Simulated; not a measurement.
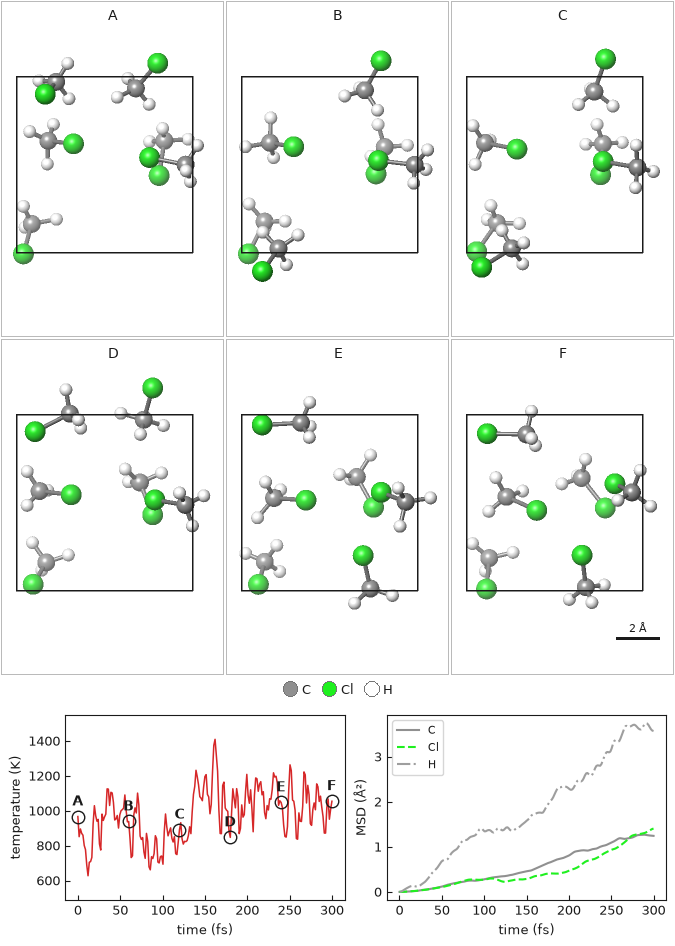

A Born-Oppenheimer molecular dynamics run of a periodic cell with 6 CH3Cl at 0.911 g/cm³, 300 fs long. It starts from the last geometry of an earlier run, with fresh velocities. Frames (A at 0 fs, B at 60 fs, C at 120 fs, D at 180 fs, E at 240 fs, F at 300 fs) and the history of the run. A ball-and-stick model of the simulation cell, seen along the c axis. Atoms that leave the cell re-enter on the other side.

Computed with DFT PBE, scalar-relativistic, plane waves, PAW. Set-up: plane-wave cutoff 420 eV; k-point mesh 1 × 1 × 1; Fermi-Dirac smearing 0.02 eV; low-accuracy preset; Langevin thermostat (NVT); set temperature 1000 K; time step 1.5 fs; friction 0.02 per fs.

Q: What happens in this trajectory?

A: Over the second half the temperature averages 1054 K (spread ±119 K). The potential energy still changes at the end, so equilibrium isn't shown. The potential energy in the second half lies on average 8.7 meV per atom above the first frame. In the second half of the run the atoms are, in the root-mean-square, this far from where they began (common drift taken out): H 1.65 Å, C 0.96 Å, Cl 0.87 Å. The molecules turn and drift from their places. The time step of 1.5 fs is long for the fastest vibrations here (lightest element hydrogen).

Limits of the set-up: the program's low-accuracy preset was used; the periodic images lie only 8.2 Å apart, so the values are limited by the cell's size.

The run took of the order of 5 core-minutes on a shared host.
